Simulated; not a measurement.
Consider As.

The calculation's input:

```
crystal:
  lattice:
    - [2.9333990087, 0.0, 0.0]
    - [-1.4666995043, 2.540398061, 0.0]
    - [0.0, 0.0, 9.8872795742]
  atoms:
    - { symbol: As, position: [0.0, 0.0, 1.0] }
    - { symbol: As, position: [0.0, 0.0, 0.5] }
    - { symbol: As, position: [0.3333333333, 0.6666666667, 0.25] }
    - { symbol: As, position: [0.6666666667, 0.3333333333, 0.75] }
hamiltonian:
  xc: pbesol
  pseudopotentials:
    kind: paw
    paw:
      As: "pseudopotentials/As.paw"
basis:
  ecutwfc: 420
  fft_grid_basis: typed
kpoints:
  mp_grid: { grid: [14, 14, 4], shift: [0, 0, 0] }
magnetization:
  spin_polarized: false
scf:
  occupations: { method: fermi_dirac, width: 0.1 }
  lower_state_search: "off"
output:
  stress: true
  write_density: true
  write_potential: true
  elf: true
  volumetric_format: npy
```

Below, planes, directions and counts refer to the conventional cell (a = 2.93 Å, b = 2.93 Å, c = 9.89 Å, α = 90.00°, β = 90.00°, γ = 120.00°).

Space group P6₃/mmc; set up as As, dhcp; a generated structure, not necessarily the stable one; a base cell at its own volume.

These are results of DFT, PBEsol, plane waves (420 eV) with PAW, scalar-relativistic, not measurements.

Question: Predict the valence pseudo-density and electron localisation function between the atoms.

Answer: As–As (2.93 Å): the density is about 0.23 e/Å³ at the midpoint; the ELF is about 0.35 at the midpoint.

Question: Does the calculation make it a metal, or give it a gap?

Answer: It is metallic or semimetallic at this level of theory: no gap opens.

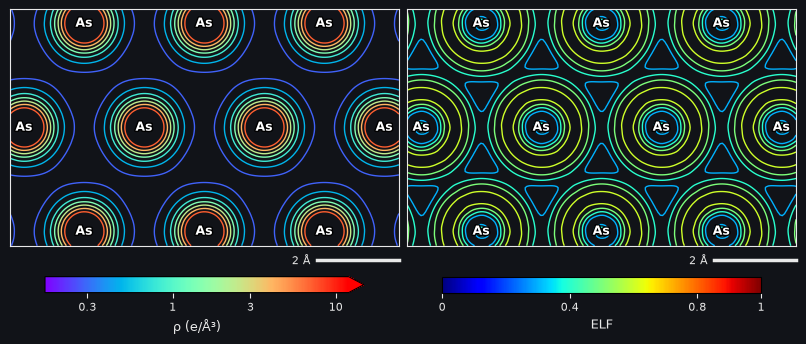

Computed valence pseudo-density and electron localisation function on the (001) plane of the conventional cell, in this order. 

Cost: the PBEsol equation of state behind this (4 atoms in its input) needed 7.4 s (wall time) on 2 threads of Arm Neoverse V1. The host was shared, and the program was a development build.
